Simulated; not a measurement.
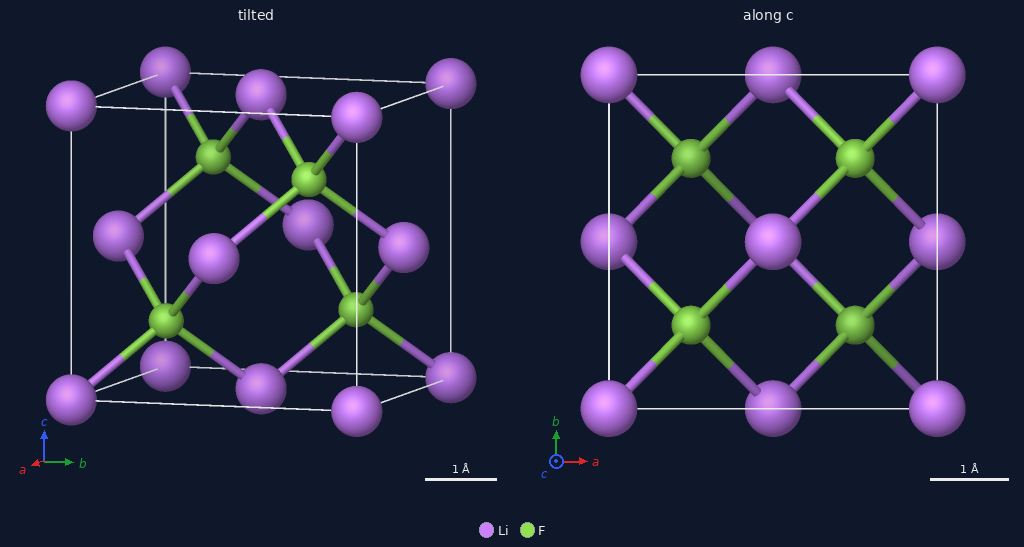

Crystal structure, ball-and-stick style, seen slightly off an axis and along the c axis. The frame is the drawn cell (a repeat of the simulation cell); atoms at its boundary are shown with their periodic copies.

LiF, a = 4.220 Å, b = 4.289 Å, c = 4.220 Å, α = 90.00°, β = 90.00°, γ = 90.00°. Strictly the space group is I-4m2 (No. 119, within 0.01 Å). It is a distorted form of a face-centred cubic structure, space group F-43m (No. 216) within 0.25 Å: zinc blende (sphalerite type). It goes back to a structure type filled with these elements by a generator (whether the compound takes this form wasn't checked). The cell was then strained or its atoms displaced on purpose. It was run through an electronic-structure code as a DFT input.

This one geometry was computed with an electronic-structure code (DFT, plane waves, PAW) at three levels of theory: r2SCAN, HSE06 and PBE. It was relaxed with r2SCAN and then strained.

Which level gives the highest pressure at this volume, and what does that say about its equilibrium volume?

Answer. Highest: PBE (5.2 GPa), which points to the largest equilibrium volume. Lowest, with the smallest volume: r2SCAN (2.1 GPa). Levels within 0.5 GPa of each other can't be told apart.

How does the band gap change with the level of theory?

Answer. PBE: a gap of 8.10 eV, direct; r2SCAN: a gap of 8.84 eV, direct; HSE06: a gap of 10.30 eV, direct.

Collect the results in a table.

Answer.
| level | cutoff (eV) | k-mesh of the run's cell | gap (eV) | pressure (GPa) |
| --- | --- | --- | --- | --- |
| r2SCAN | 500 | 10×10×10 | 8.84 | 2.1 |
| HSE06 | 420 | 8×8×8 | 10.30 | 2.9 |
| PBE | 420 | 10×10×10 | 8.10 | 5.2 |

Gaps are taken on the k-mesh, the band path or extra points of each run.

Wall-clock times with 2 atoms in the input: PBE single point, 0.92 s; r2SCAN single point, 1.7 s; HSE06 single point, 15 s. They ran on 4 threads (processor not recorded). Launch command: `dft run input.yaml --threads 4 --pin off --max-ram 3686MiB --backend cpu --events-out ev --progress --plain --runs-dir out`. Each time covers all that its run computed. The program was a development build.
